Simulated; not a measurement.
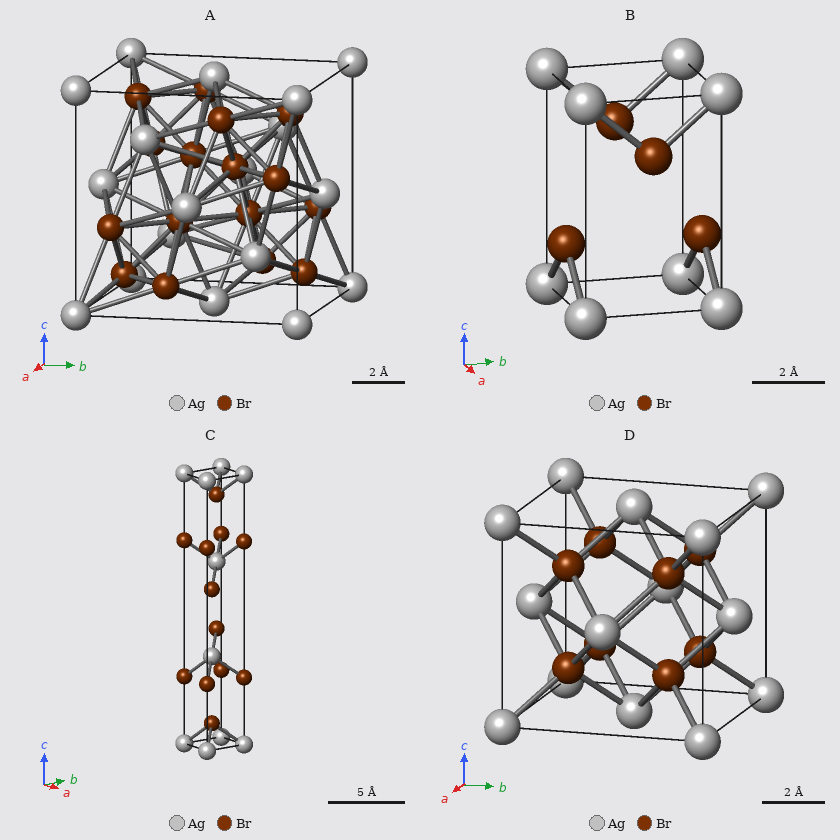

Four structures of AgBr$_{2}$, each relaxed to rest (conventional cells in solid outline, small ones repeated, each panel with its own scale). Method: DFT PBE, scalar-relativistic, plane waves, PAW, without spin polarisation.

What are the structures shown?

A: cubic Laves phase (C15, MgCu₂ type), Fd-3m; B: 3 atoms a cell on a primitive tetragonal lattice, P-4m2; C: cadmium chloride (CdCl₂) type, R-3m; D: fluorite (CaF₂ type), Fm-3m.

Which of these is lowest in energy, and how far above it do the others lie?

C, then B (+55 meV/atom), D (+165 meV/atom) and A (+767 meV/atom), energies at zero smearing.

Collect the results in a table.

| panel | structure | E − E(lowest) (meV/atom) | volume (Å³/atom) | gap (eV) |
| --- | --- | --- | --- | --- |
| C | R-3m | 0 | 27.8 | metal |
| B | P-4m2 | 55 | 33.0 | metal |
| D | Fm-3m | 165 | 27.2 | metal |
| A | Fd-3m | 767 | 29.7 | metal |

Some of these may be structure types tried for this composition rather than known phases, and the most stable form need not be among them. Gaps are taken on the k-mesh, the band path or extra points of each run.

Timing: 4 timed runs behind this (PBE cell relaxation; inputs of 3 to 6 atoms) took 14 s to 3.3 min of wall time each, on one thread of Arm Neoverse V1 or Arm Neoverse V2. Launch command of the longest: `dft run input.yaml --threads 1 --pin off --max-ram 2048MiB --backend cpu --events-out ev --progress --plain --runs-dir out`. The hosts were shared, and the program was a development build.
